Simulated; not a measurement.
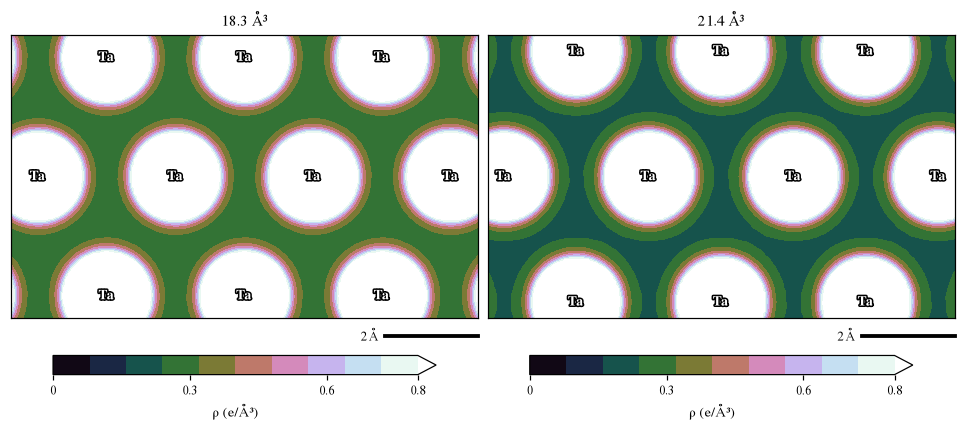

Ta. The valence charge density (pseudo) of cells scaled evenly to different volumes (given per atom above each panel), on the (001) plane of each (indices in the axes of the cell below), at one length scale and on one colour scale.

A generated structure, not necessarily the stable one; computed without spin polarisation.

The calculation used DFT, revPBE, plane waves (420 eV) with PAW, scalar-relativistic.

The density is the valence pseudo-density of a PAW calculation; it isn't the true density close to the nuclei.

The largest cell:

```
Ta
1.0
     0.00000    2.20193    2.20193
     2.20193    0.00000    2.20193
     2.20193    2.20193    0.00000
Ta
1
Cartesian
  0.0000 0.0000 0.0000
```

| volume (Å³/atom) | Ta–Ta contact in the plane (Å) | ρ at its midpoint (e/Å³) | pressure (GPa) | 
| --- | --- | --- | --- |
| 18.30 | 2.958 | 0.275 | 8.3 | 
| 19.83 | 3.038 | ? | ? | 
| 21.35 | 3.114 | 0.228 | −16.8 | 

Question: What values belong in the row with question marks?

Answer: Over the known rows ln ρ falls by 1.20 per Å of Ta–Ta distance (the line through the two), which gives 0.250 e/Å³ at 3.038 Å; the calculation gives 0.248 e/Å³. For the pressure, a straight line in volume between the neighbouring rows gives −4.3 GPa; the calculation gives −6.6, lower because pressure rises ever faster on compression.

Cost: 3 timed runs behind this (revPBE equation of state) needed 0.91 to 1 s of wall time each, on 2 threads of Arm Neoverse V2. The hosts were shared with other jobs. The program was a development build.
